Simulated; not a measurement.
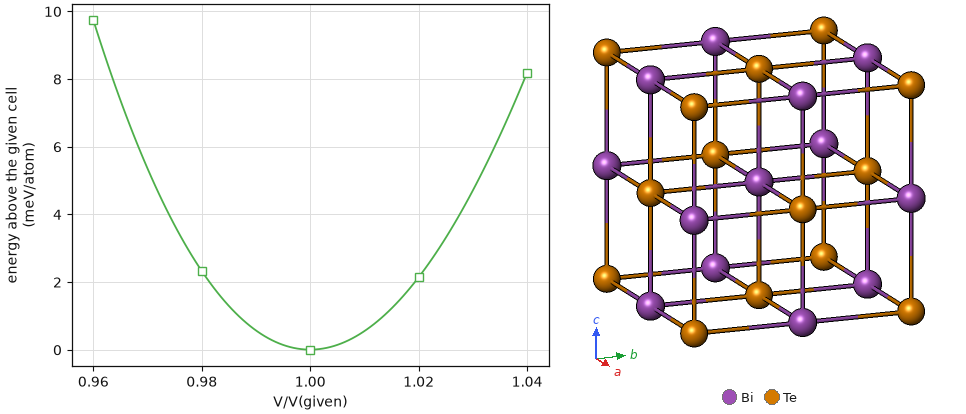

Plotted: energy above the given cell against V/V(given) for BiTe, space group Fm-3m (No. 225) (cell built by us, not taken from a database). The conventional cell is drawn beside the plot.

Starting cell:
```
Bi Te
1.0
     0.00000    3.19451    3.19451
     3.19451    0.00000    3.19451
     3.19451    3.19451    0.00000
Bi Te
1 1
Cartesian
  3.1945 3.1945 3.1945
  0.0000 0.0000 0.0000
```

Calculation: plane-wave density functional theory, PAW datasets, Gaussian smearing 0.05 eV: equation of state, the given cell scaled in volume with shape and atoms relaxed at each volume (as far as symmetry leaves them free); third-order Birch-Murnaghan fit. Level: PBEsol, no spin polarisation.

```json
{"setting": "PAW set", "value": "soft_2"}
{"setting": "wave cutoff", "value": "420 eV"}
{"setting": "k mesh", "value": "8×8×8"}
```

V(given) is 32.60 Å³/atom.

From this curve and the settings, what does the calculation give for the pressure at the same points?

The pressure falls from 2.496 GPa at V/V(given) 0.96 to −1.910 GPa at 1.04, and changes sign near 1.00.

```json
{"V/V(given)": "0.96", "pressure (GPa)": "2.496"}
{"V/V(given)": "0.98", "pressure (GPa)": "1.183"}
{"V/V(given)": "1.00", "pressure (GPa)": "0.020"}
{"V/V(given)": "1.02", "pressure (GPa)": "-1.003"}
{"V/V(given)": "1.04", "pressure (GPa)": "-1.910"}
```

Time and hardware: 5 of the runs behind this (PBEsol single point; inputs of 2 atoms) took 1.4 to 4.1 s of wall time each (median 1.5 s), on 4 threads (processor not recorded). The program was a development build.
